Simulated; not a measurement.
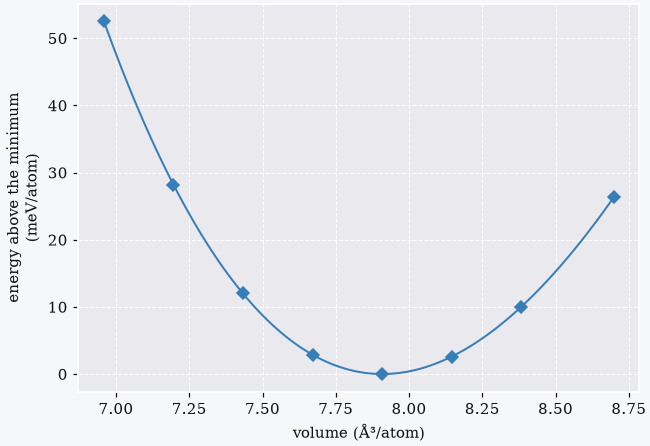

The picture above shows the energy above the minimum against volume.

Calculation: third-order Birch-Murnaghan fit to density functional energies at scaled volumes of the given relaxed cell, shape and atoms relaxed at each volume; energies count from the fitted minimum; plane waves with PAW datasets, Γ-centred k mesh. Level: PBE, no spin polarisation.

### For which of these solids was it computed?
A. Be, P6_3/mmc (No. 194)
B. AlCu₅, Pmmm (No. 47)
C. Lu, Fm-3m (No. 225)
D. SnSe, P1 (No. 1)

A, Be: energy above the minimum from 0.0 meV/atom to 52.5 meV/atom, V0 7.909 Å³/atom, B0 123 GPa. The others give: AlCu₅, energy above the minimum from 0.0 meV/atom to 94.9 meV/atom, V0 12.4 Å³/atom, B0 133 GPa; Lu, energy above the minimum from 0.0 meV/atom to 66.0 meV/atom, V0 28.88 Å³/atom, B0 42.3 GPa; SnSe, energy above the minimum from 0.0 meV/atom to 5.8 meV/atom, V0 32.09 Å³/atom, B0 8.09 GPa.

For SnSe, limits of the calculation: pressure derivative unusual.

Cost: 29 of the runs behind this took 11 s to 2.4 min of wall time each (median 29 s), on 1 to 4 threads of various Arm Neoverse and Intel Xeon processors. The hosts were shared, so the times are rough. The program was a development build.
